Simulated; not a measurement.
# A two-dimensional sheet of TaTe₂ of the 1T type: a line through an energy map

One line of a two-coordinate grid on a two-dimensional sheet of TaTe₂ of the 1T type (3 atoms in the cell): lattice constant a of the sheet (both vectors scaled alike) is varied, at thickness: height of Te2 above Te3, all heights scaled alike = 3.710 Å.

Method: DFT PBE+D3(BJ), scalar-relativistic, plane waves, PAW.

18 further runs of the same task are left out: 18 set aside as unsound or not needed.

## Step 1: The structure to begin with

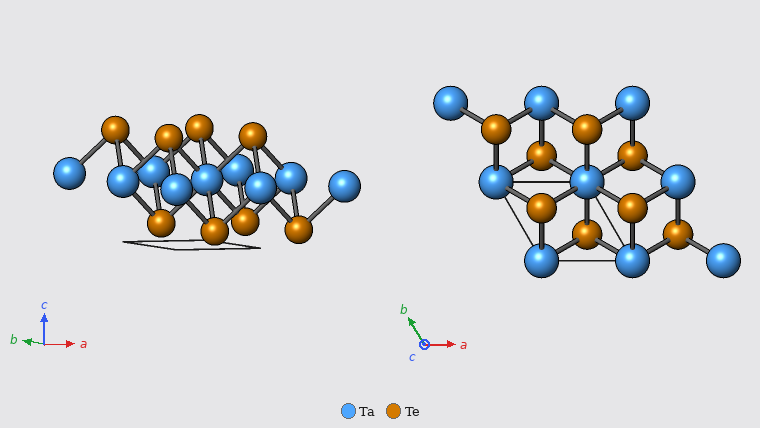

The starting structure, seen from the side (left, normal up) and from above (right) (tantalum blue, tellurium orange; 2×2 surface cells, with atoms on the cell's edges repeated; the outline under the slab is one cell, and the vacuum is left out).

Structure file:

```xyz
3
Lattice="3.4370 0.0000 0.0000 -1.7185 2.9765 0.0000 0.0000 0.0000 32.0000" Properties=species:S:1:pos:R:3 pbc="T T T"
Ta    0.0000    0.0000   16.0000
Te    0.0000    1.9844   17.8550
Te    1.7185    0.9922   14.1450
```

This is the geometry of the first run shown, built on a cell relaxed beforehand with the same method.

## Step 2: What is varied

Atoms count from 1 in the order of the input.

The lattice constant and the thickness of a sheet are varied, nothing relaxed.

The axes are (1) lattice constant a of the sheet (both vectors scaled alike): 7 values from 3.437 to 3.799 Å; (2) thickness: height of Te2 above Te3, all heights scaled alike: 7 values from 3.469 to 3.951 Å.

Nothing else is relaxed. Points are written as (first, second).

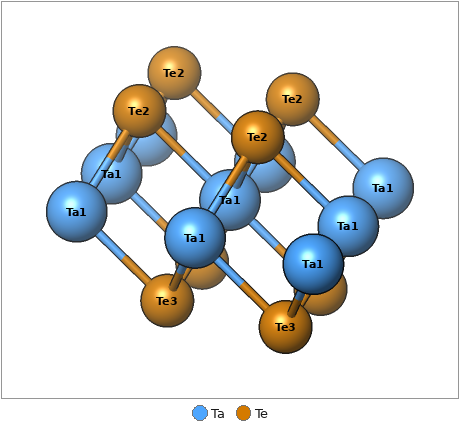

The geometry at (3.437 Å, 3.710 Å).

## Step 3: Point (3.437 Å, 3.710 Å)

Along c the cell is not periodic, so the sheet has no images above or below.

input.yaml

```yaml
crystal:
  lattice:
    - [3.437, 0.0, 0.0]
    - [-1.7185, 2.9765293128, 0.0]
    - [0.0, 0.0, 32.0]
  atoms:
    - { symbol: Ta, position: [0.0, 0.0, 0.5] }
    - { symbol: Te, position: [0.3333333333, 0.6666666667, 0.55796875] }
    - { symbol: Te, position: [0.6666666667, 0.3333333333, 0.44203125] }
  periodic: [true, true, false]
basis:
  ecutwfc: 420
kpoints:
  mp_grid: { grid: [15, 15, 1] }
hamiltonian:
  xc: pbe
  dispersion: d3bj
scf:
  occupations: { method: gaussian, width: 0.1 }
output:
  forces: true
  stress: true
  eigenvalues: true
```

Started as:

```bash
$ dft run input.yaml --threads 1 --pin off --max-ram 3072MiB --backend cpu --events-out ev --progress --plain --runs-dir out
```

What it wrote, shortened:

```text
Warning: RAYON_NUM_THREADS=1 ignored (pool sized by the plan → 1); use --threads N
[...]
Pseudopotentials: kind: paw
Pseudopotential: Ta, paw, valence charge 13, recommended cutoff 420 eV (normal), Ta.paw
Pseudopotential: Te, paw, valence charge 16, recommended cutoff 420 eV (normal), Te.paw
Functional definition: PBE
[...]
Crystal: 3 atoms, lattice volume = 327.371 Å³
Basis set: ecut = 420 eV, 6347 PW (Γ), exchange–correlation on 48×48×432 points (8 copies of the dense FFT grid, shifted against one another)
Bands: 27, of which v1, the nominal top of the filled ones, is band 23 counted from 1 (22 counted from 0)
Symmetry: 12 space group operations
Space group: P-3m1 (ITA 164), of the structure as read, at distance tolerance 6.9e-5 Å
k-points: 27 of 225
[...]
SCF iter   1: F=—  HF=-23893.954144 eV  |F-HF|=—  |Δ(HF+E_count)|=         —  Δρ=2.13e-3  dr2=2.80e-2  ethr=1.77e-3  ⟨swp⟩=13.4  Hψ=4991  notcnv=0
[...]
SCF iter   6: F=-23893.954390 eV  HF=-23893.954390 eV  |F-HF|=1.59e-7  |Δ(HF+E_count)|=   2.14e-7  Δρ=4.14e-6  dr2=4.66e-8  ethr=2.22e-10  ⟨swp⟩=13.6  Hψ=5527  notcnv=0
[...]
SCF converged after 6 iterations
Free energy (F): -23893.954390 eV
[...]
E sigma→0 (E₀):  -23893.950233 eV
Entropy (-TS):   -0.008314 eV (-2.771 meV/atom)
Fermi energy:    -4.374506 eV
[...]
--- Forces (eV/Å), atoms counted from 1 ---
  atom   1  Ta     0.00000000    -0.00000000     0.00000000
  atom   2  Te     0.00000000    -0.00000000     1.13051425
  atom   3  Te    -0.00000000     0.00000000    -1.13051425
[...]
--- 2D stress c σ (N/m, compression-positive) ---
        7.833697       0.000000       0.000000
        0.000000       7.833697       0.000000
        0.000000       0.000000       0.000000
  P = ½ c Tr σ = 7.8337 N/m
--- Band table (eV; the first three rows and the last of 27) ---
[...]
```

Wall time 11 s (1 thread of Arm Neoverse V2, shared host); peak memory 0.56 GiB.

This gives work function 4.37 eV.

## Step 4: Point (3.497 Å, 3.710 Å)

input.yaml: that of step 3 with these lines changed.

```diff
@@ -2,4 +2,4 @@
   lattice:
-    - [3.437, 0.0, 0.0]
-    - [-1.7185, 2.9765293128, 0.0]
+    - [3.497, 0.0, 0.0]
+    - [-1.7485, 3.028490837, 0.0]
     - [0.0, 0.0, 32.0]
```

Started as:

```bash
$ dft run input.yaml --threads 1 --pin off --max-ram 3072MiB --backend cpu --events-out ev --progress --plain --runs-dir out
```

What it wrote, shortened:

```text
Warning: RAYON_NUM_THREADS=1 ignored (pool sized by the plan → 1); use --threads N
[...]
Pseudopotentials: kind: paw
Pseudopotential: Ta, paw, valence charge 13, recommended cutoff 420 eV (normal), Ta.paw
Pseudopotential: Te, paw, valence charge 16, recommended cutoff 420 eV (normal), Te.paw
Functional definition: PBE
[...]
Crystal: 3 atoms, lattice volume = 338.900 Å³
Basis set: ecut = 420 eV, 6605 PW (Γ), exchange–correlation on 48×48×432 points (8 copies of the dense FFT grid, shifted against one another)
Bands: 27, of which v1, the nominal top of the filled ones, is band 23 counted from 1 (22 counted from 0)
Symmetry: 12 space group operations
Space group: P-3m1 (ITA 164), of the structure as read, at distance tolerance 7.0e-5 Å
k-points: 27 of 225
[...]
SCF iter   1: F=—  HF=-23894.093626 eV  |F-HF|=—  |Δ(HF+E_count)|=         —  Δρ=1.87e-3  dr2=2.24e-2  ethr=1.77e-3  ⟨swp⟩=13.1  Hψ=4863  notcnv=0
[...]
SCF iter   6: F=-23894.095599 eV  HF=-23894.095599 eV  |F-HF|=2.78e-7  |Δ(HF+E_count)|=   6.43e-7  Δρ=4.34e-6  dr2=3.54e-8  ethr=2.22e-10  ⟨swp⟩=13.3  Hψ=5571  notcnv=0
[...]
SCF converged after 6 iterations
Free energy (F): -23894.095599 eV
[...]
E sigma→0 (E₀):  -23894.092051 eV
Entropy (-TS):   -0.007097 eV (-2.366 meV/atom)
Fermi energy:    -4.379798 eV
[...]
--- Forces (eV/Å), atoms counted from 1 ---
  atom   1  Ta     0.00000000     0.00000000     0.00000000
  atom   2  Te     0.00000000    -0.00000000     0.72065298
  atom   3  Te    -0.00000000     0.00000000    -0.72065298
[...]
--- 2D stress c σ (N/m, compression-positive) ---
        4.800521       0.000000       0.000000
        0.000000       4.800521       0.000000
        0.000000       0.000000       0.000000
  P = ½ c Tr σ = 4.8005 N/m
--- Band table (eV; the first three rows and the last of 27) ---
[...]
```

Run time: 12 s. Hardware: 1 thread of Arm Neoverse V2, shared host; peak memory 0.57 GiB.

Read from this run: work function 4.38 eV.

## Step 5: Grid point (3.618 Å, 3.710 Å)

input.yaml: that of step 4 with these lines changed.

```diff
@@ -2,4 +2,4 @@
   lattice:
-    - [3.497, 0.0, 0.0]
-    - [-1.7485, 3.028490837, 0.0]
+    - [3.618, 0.0, 0.0]
+    - [-1.809, 3.1332799109, 0.0]
     - [0.0, 0.0, 32.0]
```

Started as:

```bash
$ dft run input.yaml --threads 1 --pin off --max-ram 3072MiB --backend cpu --events-out ev --progress --plain --runs-dir out
```

What it wrote, shortened:

```text
Warning: RAYON_NUM_THREADS=1 ignored (pool sized by the plan → 1); use --threads N
[...]
Pseudopotentials: kind: paw
Pseudopotential: Ta, paw, valence charge 13, recommended cutoff 420 eV (normal), Ta.paw
Pseudopotential: Te, paw, valence charge 16, recommended cutoff 420 eV (normal), Te.paw
Functional definition: PBE
[...]
Crystal: 3 atoms, lattice volume = 362.759 Å³
Basis set: ecut = 420 eV, 6983 PW (Γ), exchange–correlation on 50×50×432 points (8 copies of the dense FFT grid, shifted against one another)
Bands: 27, of which v1, the nominal top of the filled ones, is band 23 counted from 1 (22 counted from 0)
Symmetry: 12 space group operations
Space group: P-3m1 (ITA 164), of the structure as read, at distance tolerance 7.1e-5 Å
k-points: 27 of 225
[...]
SCF iter   1: F=—  HF=-23894.198834 eV  |F-HF|=—  |Δ(HF+E_count)|=         —  Δρ=1.51e-3  dr2=1.25e-2  ethr=1.77e-3  ⟨swp⟩=12.9  Hψ=4811  notcnv=0
[...]
SCF iter   6: F=-23894.199977 eV  HF=-23894.199977 eV  |F-HF|=7.62e-8  |Δ(HF+E_count)|=   3.91e-7  Δρ=3.34e-6  dr2=3.93e-8  ethr=2.22e-10  ⟨swp⟩=15.7  Hψ=5254  notcnv=0
[...]
SCF converged after 6 iterations
Free energy (F): -23894.199977 eV
[...]
E sigma→0 (E₀):  -23894.194317 eV
Entropy (-TS):   -0.011320 eV (-3.773 meV/atom)
Fermi energy:    -4.372278 eV
[...]
--- Forces (eV/Å), atoms counted from 1 ---
  atom   1  Ta    -0.00000000    -0.00000000     0.00000000
  atom   2  Te     0.00000000    -0.00000000     0.00237497
  atom   3  Te     0.00000000     0.00000000    -0.00237497
[...]
--- 2D stress c σ (N/m, compression-positive) ---
        0.013888       0.000000       0.000000
        0.000000       0.013888       0.000000
        0.000000       0.000000       0.000000
  P = ½ c Tr σ = 0.0139 N/m
--- Band table (eV; the first three rows and the last of 27) ---
[...]
```

It took 12 s on 1 thread of Arm Neoverse V2, shared host; peak memory 0.6 GiB.

This gives work function 4.37 eV.

## Step 6: Grid point (3.678 Å, 3.710 Å)

input.yaml: that of step 5 with these lines changed.

```diff
@@ -2,4 +2,4 @@
   lattice:
-    - [3.618, 0.0, 0.0]
-    - [-1.809, 3.1332799109, 0.0]
+    - [3.678, 0.0, 0.0]
+    - [-1.839, 3.1852414351, 0.0]
     - [0.0, 0.0, 32.0]
```

Started as:

```bash
$ dft run input.yaml --threads 1 --pin off --max-ram 3072MiB --backend cpu --events-out ev --progress --plain --runs-dir out
```

What it wrote, shortened:

```text
[...]
SCF converged after 7 iterations
Free energy (F): -23894.178520 eV
[...]
E sigma→0 (E₀):  -23894.171600 eV
Entropy (-TS):   -0.013840 eV (-4.613 meV/atom)
Fermi energy:    -4.371015 eV
[...]
--- Forces (eV/Å), atoms counted from 1 ---
  atom   1  Ta     0.00000000     0.00000000     0.00000000
  atom   2  Te    -0.00000000    -0.00000000    -0.32371185
  atom   3  Te     0.00000000     0.00000000     0.32371185
[...]
--- 2D stress c σ (N/m, compression-positive) ---
       -1.771550       0.000000       0.000000
        0.000000      -1.771550       0.000000
        0.000000       0.000000       0.000000
  P = ½ c Tr σ = -1.7715 N/m
--- Band table (eV; the first three rows and the last of 27) ---
[...]
```

Run time: 14 s. Hardware: 1 thread of Arm Neoverse V2, shared host; peak memory 0.61 GiB.

This gives work function 4.37 eV.

## Step 7: The run at (3.739 Å, 3.710 Å)

input.yaml: that of step 6 with these lines changed.

```diff
@@ -2,4 +2,4 @@
   lattice:
-    - [3.678, 0.0, 0.0]
-    - [-1.839, 3.1852414351, 0.0]
+    - [3.739, 0.0, 0.0]
+    - [-1.8695, 3.2380689847, 0.0]
     - [0.0, 0.0, 32.0]
```

Started as:

```bash
$ dft run input.yaml --threads 1 --pin off --max-ram 3072MiB --backend cpu --events-out ev --progress --plain --runs-dir out
```

What it wrote, shortened:

```text
[...]
SCF converged after 7 iterations
Free energy (F): -23894.115727 eV
[...]
E sigma→0 (E₀):  -23894.108323 eV
Entropy (-TS):   -0.014809 eV (-4.936 meV/atom)
Fermi energy:    -4.375230 eV
[...]
--- Forces (eV/Å), atoms counted from 1 ---
  atom   1  Ta     0.00000000     0.00000000     0.00000000
  atom   2  Te    -0.00000000    -0.00000000    -0.62166854
  atom   3  Te     0.00000000     0.00000000     0.62166854
[...]
--- 2D stress c σ (N/m, compression-positive) ---
       -3.323800       0.000000       0.000000
        0.000000      -3.323800       0.000000
        0.000000       0.000000       0.000000
  P = ½ c Tr σ = -3.3238 N/m
--- Band table (eV; the first three rows and the last of 27) ---
[...]
```

Wall time 14 s (1 thread of Arm Neoverse V2, shared host); peak memory 0.62 GiB.

Read from this run: work function 4.38 eV.

## Step 8: Grid point (3.799 Å, 3.710 Å)

input.yaml: that of step 7 with these lines changed.

```diff
@@ -2,4 +2,4 @@
   lattice:
-    - [3.739, 0.0, 0.0]
-    - [-1.8695, 3.2380689847, 0.0]
+    - [3.799, 0.0, 0.0]
+    - [-1.8995, 3.290030509, 0.0]
     - [0.0, 0.0, 32.0]
```

Started as:

```bash
$ dft run input.yaml --threads 1 --pin off --max-ram 3072MiB --backend cpu --events-out ev --progress --plain --runs-dir out
```

What it wrote, shortened:

```text
[...]
SCF converged after 7 iterations
Free energy (F): -23894.017732 eV
[...]
E sigma→0 (E₀):  -23894.010046 eV
Entropy (-TS):   -0.015373 eV (-5.124 meV/atom)
Fermi energy:    -4.386795 eV
[...]
--- Forces (eV/Å), atoms counted from 1 ---
  atom   1  Ta     0.00000000     0.00000000     0.00000000
  atom   2  Te    -0.00000000    -0.00000000    -0.87520741
  atom   3  Te     0.00000000     0.00000000     0.87520741
[...]
--- 2D stress c σ (N/m, compression-positive) ---
       -4.660308       0.000000       0.000000
        0.000000      -4.660308       0.000000
        0.000000       0.000000       0.000000
  P = ½ c Tr σ = -4.6603 N/m
--- Band table (eV; the first three rows and the last of 27) ---
[...]
```

Run time: 14 s. Hardware: 1 thread of Arm Neoverse V2, shared host; peak memory 0.64 GiB.

From the log: work function 4.39 eV.

## Step 9: The line in numbers

| lattice constant a of the sheet (both vectors scaled alike) (Å) | step | energy (meV/atom) | slope (meV/atom per Å) | work function of the top face (eV) |
| --- | --- | --- | --- | --- |
| 3.437 | 3 | 82 | −970 | 4.375 |
| 3.497 | 4 | 35 | −605 | 4.380 |
| 3.558 | – | 8 | −277 | 4.375 |
| 3.618 | 5 | 0 | −2 | 4.372 |
| 3.678 | 6 | 7 | 235 | 4.371 |
| 3.739 | 7 | 28 | 448 | 4.375 |
| 3.799 | 8 | 61 | 638 | 4.387 |

Energies count from the lowest point of the line. Rows without a step come from runs not printed here or follow by symmetry. Slopes come from the forces (and the stress, where the cell changes), not from differences of energies.

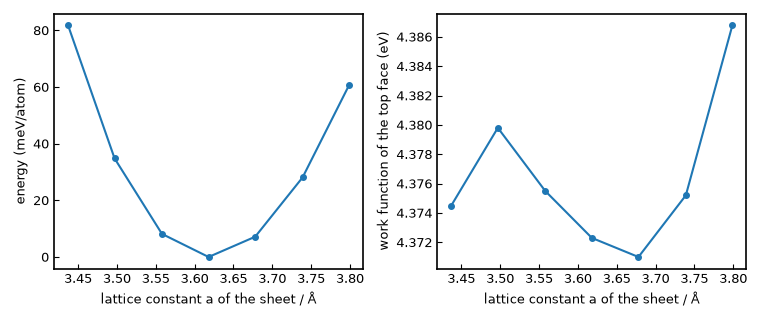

Energy and work function of the top face along the line.

In words: The lowest point of the line is at 3.618 Å. Energies and slopes round the minimum, fitted together, put the minimum at 3.6183 Å, with a curvature of about 4200 meV/atom per Å². The highest point computed, at 3.437 Å, lies 82 meV/atom above the lowest. This is one cut through a surface in two coordinates; it holds the lowest point sampled, which need not be a minimum. Spin-orbit coupling is left out for Ta, Te.
